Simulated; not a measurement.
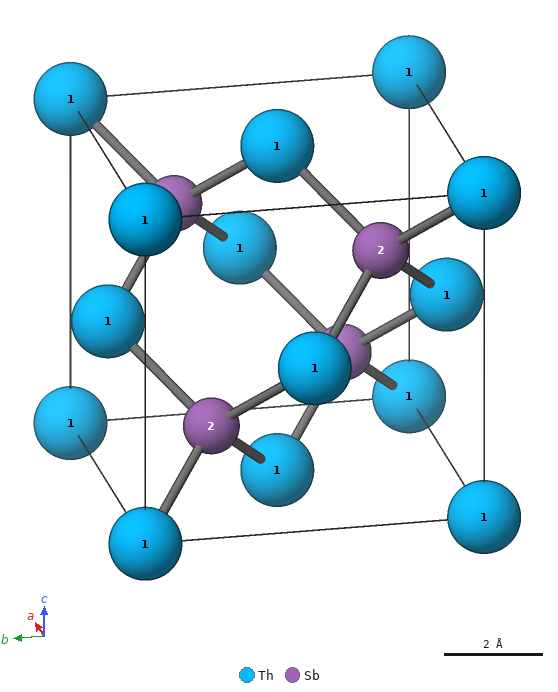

This is crystalline ThSb (built on the zincblende type). The picture is a ball-and-stick view of the conventional cell (4 times the calculation's cell), seen from a free direction. Lengths and directions refer to the drawn axes.

Method: DFT r2SCAN, scalar-relativistic, plane waves, PAW. (plane-wave cutoff 500 eV; k-point mesh 8 × 8 × 8; occupations gaussian; smearing width 0.05 eV; no spin polarisation)

The variant: The cell is strained by +1.0 % along [0 1 −1], −1.0 % along [0 1 1], none along the third axis (volume 0.0 %), the atoms keeping their fractional coordinates. No relaxation follows.

Q: What does the calculation give for the changed structure?

A: It costs 2.1 meV per atom. Pressure: −0.1 GPa before, −0.1 GPa after. The principal stresses (compression positive) are 0.6 GPa along [0 1 1], −0.1 GPa along a, −0.9 GPa along [0 1 −1]. The largest forces, 0.23 eV/Å, act on Th1 and Sb2; on Th1 it points along +a. Some distances before and after: Sb–Th 3.066 → 3.046 to 3.087 Å. The space group (tolerance 0.01 Å) goes from F-43m (No. 216) to Imm2 (No. 44).

Timing: of two timed runs behind this (r2SCAN single point; inputs of 2 atoms), the shorter took 5.1 s of wall time and the longer 15 s, on 2 threads of Arm Neoverse V2. Launch command: `dft run input.yaml --threads 2 --pin off --max-ram 3072MiB --backend cpu --events-out ev --progress --plain --runs-dir out`. The hosts were shared with other jobs. The program was a development build.
